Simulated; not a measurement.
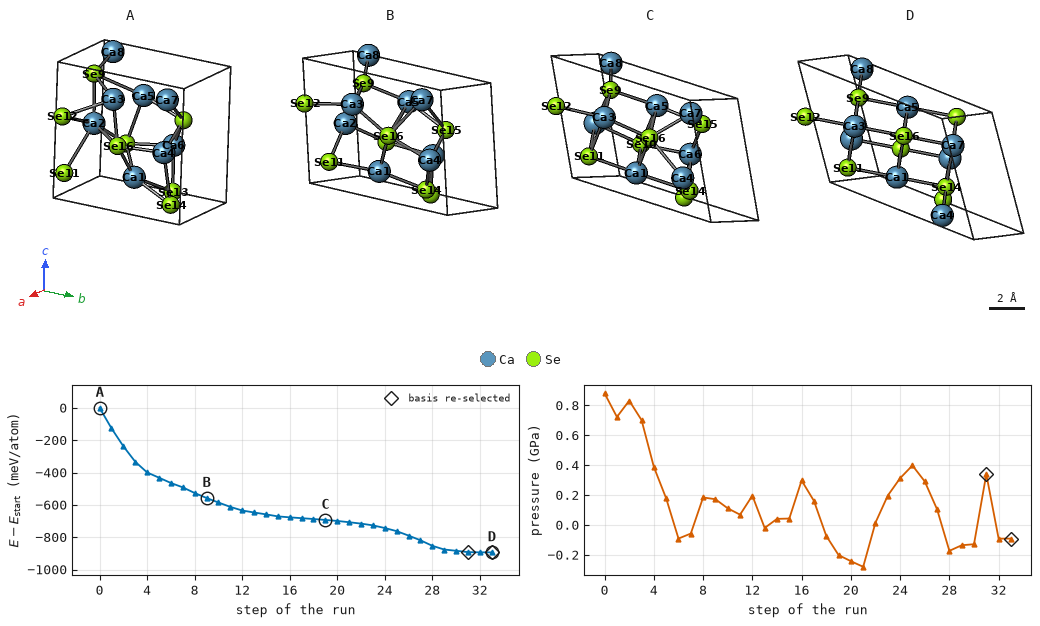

Frames of a relaxation of an amorphous cell of composition CaSe (coarse preliminary run), marked on the history of the run. A ball-and-stick model of the cell of the calculation, reduced to other axes, seen slightly off an axis. Lengths and directions refer to the drawn axes.

Case: atoms packed at random at 1.08 times the crystal's volume.

These are results of an electronic-structure code, DFT PBE, scalar-relativistic, plane waves, PAW, not measurements. Settings: plane-wave cutoff 420 eV; k-point mesh 1 × 1 × 1; occupations gaussian; smearing width 0.1 eV; mesh shifted by (0.25, 0.25, 0.25); no spin polarisation; cell and atoms relaxed; force threshold 0.04 eV/Å; at most 70 steps.

> What happens along the run?

The largest move relative to the cell is that of Ca4, 2.77 Å along [1 0 −2]. By element the largest moves are Ca 2.77 Å, Se 2.15 Å. The volume changes by −7.6 %, with a 7.256 → 7.411 Å (+2.1 %), b 7.946 → 9.333 Å (+17.5 %), c 8.042 → 7.400 Å (−8.0 %), α 97.6° → 123.0°, β 95.2° → 80.2°, γ 92.5° → 97.7°. Among the contacts that change: Ca4–Se15 8.528 → 3.020 Å, Ca4–Se16 8.304 → 2.970 Å, Ca2–Se15 7.074 → 2.970 Å, Ca7–Se13 2.844 → 6.728 Å. New near contacts form: Ca1–Se11 (4.40 → 2.95 Å), Ca1–Se13 (another periodic image) (4.81 → 3.02 Å), Ca2–Se12 (4.01 → 3.02 Å), Ca2–Se14 (4.51 → 2.95 Å). Near contacts open: Ca1–Se13 (3.33 → 5.25 Å), Ca2–Se15 (3.13 → 5.24 Å), Ca2–Se16 (2.93 → 5.07 Å), Ca4–Se15 (2.90 → 6.73 Å). Bond angles that change, for instance: Se12–Ca3–Se16 77.5° → 180.0°, Se12–Ca7–Se15 90.2° → 180.0°, Se9–Ca1–Se16 100.9° → 180.0°. Over 31 accepted moves (33 points after the start) the energy falls by 894 meV per atom. Largest force component: 2.6 eV/Å at the start, 0.0022 eV/Å at the end. Pressure: 0.88 GPa at the start and −0.09 GPa at the end. At 2 points the geometry stayed and the basis and grid were re-selected for the new cell (energy shift of 8.3 meV per atom at most each time). Energy changes below include the shifts from bases selected anew. From step 0 to 9: Ca1 moves most (1.40 Å), volume +4.1 %, energy −558 meV per atom. From step 9 to 19: Ca7 moves most (1.26 Å), volume −5.6 %, energy −136 meV per atom. From step 19 to 33: Ca4 moves most (1.42 Å), volume −6.0 %, energy −200 meV per atom.

Limits of the set-up: the periodic images lie only 7.3 Å apart, so the values are limited by the cell's size.

Cost: the PBE cell relaxation behind this (16 atoms in its input) took 2.6 min (wall time) on 2 threads of AMD EPYC 7R13 (Zen 3), with a peak memory of 0.73 GiB. The command was `dft run input.yaml --threads 2 --pin off --max-ram 4096MiB --backend cpu --events-out ev --progress --plain --runs-dir out`. The host was shared with other jobs. The program was a development build.
